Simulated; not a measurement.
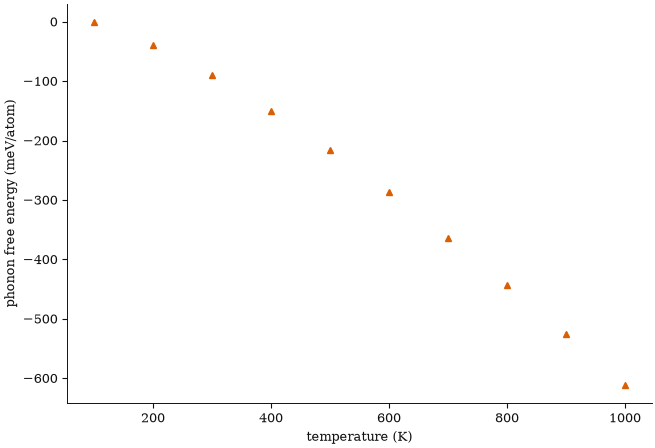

Plotted: phonon free energy against temperature for LuHg, space group Pm-3m (No. 221) (cell built by us, not taken from a database).

The given structure:
```yaml
crystal:
  lattice:
    - [3.59071, 0.00000, 0.00000]
    - [0.00000, 3.59071, 0.00000]
    - [0.00000, 0.00000, 3.59071]
  atoms:
    - { symbol: Lu, position: [0.00000, 0.00000, 0.00000] }
    - { symbol: Hg, position: [0.50000, 0.50000, 0.50000] }
```

Computed with an electronic-structure code: plane-wave density functional theory, PAW datasets, Gaussian smearing 0.15 eV: harmonic lattice thermodynamics at fixed volume from displacements in the supercell given; kB is Boltzmann's constant. Level: PBEsol, no spin polarisation.

PAW set soft_2; wave cutoff 420 eV; symmetry use detected; k mesh of unit cell 10×10×10; supercell (2, 2, 2).

From this curve and the settings, what does the calculation give for the phonon entropy and phonon heat capacity at the same points?

The phonon entropy rises from 3.331 kB/atom at temperature 100 K to 10.097 kB/atom at 1000 K. The phonon heat capacity rises from 2.727 kB/atom at temperature 100 K to 2.997 kB/atom at 1000 K.

```json
{"temperature (K)": "100", "phonon entropy (kB/atom)": "3.331", "phonon heat capacity (kB/atom)": "2.727"}
{"temperature (K)": "200", "phonon entropy (kB/atom)": "5.304", "phonon heat capacity (kB/atom)": "2.927"}
{"temperature (K)": "300", "phonon entropy (kB/atom)": "6.500", "phonon heat capacity (kB/atom)": "2.967"}
{"temperature (K)": "400", "phonon entropy (kB/atom)": "7.356", "phonon heat capacity (kB/atom)": "2.981"}
{"temperature (K)": "500", "phonon entropy (kB/atom)": "8.022", "phonon heat capacity (kB/atom)": "2.988"}
{"temperature (K)": "600", "phonon entropy (kB/atom)": "8.567", "phonon heat capacity (kB/atom)": "2.992"}
{"temperature (K)": "700", "phonon entropy (kB/atom)": "9.029", "phonon heat capacity (kB/atom)": "2.994"}
{"temperature (K)": "800", "phonon entropy (kB/atom)": "9.428", "phonon heat capacity (kB/atom)": "2.995"}
{"temperature (K)": "900", "phonon entropy (kB/atom)": "9.781", "phonon heat capacity (kB/atom)": "2.996"}
{"temperature (K)": "1000", "phonon entropy (kB/atom)": "10.097", "phonon heat capacity (kB/atom)": "2.997"}
```

Note: a metal or a gap under 0.1 eV, low and unstable modes depend on mesh and smearing.

Run time: the PBEsol phonon run behind this took 2.7 min of wall time on 4 threads of Arm Neoverse V2, with a peak memory of 2.2 GiB. Launch command: `dft run input.yaml --threads 4 --pin off --max-ram 8192MiB --backend cpu --events-out ev --progress --plain --runs-dir out`. The host was shared with other jobs. The program was a development build.
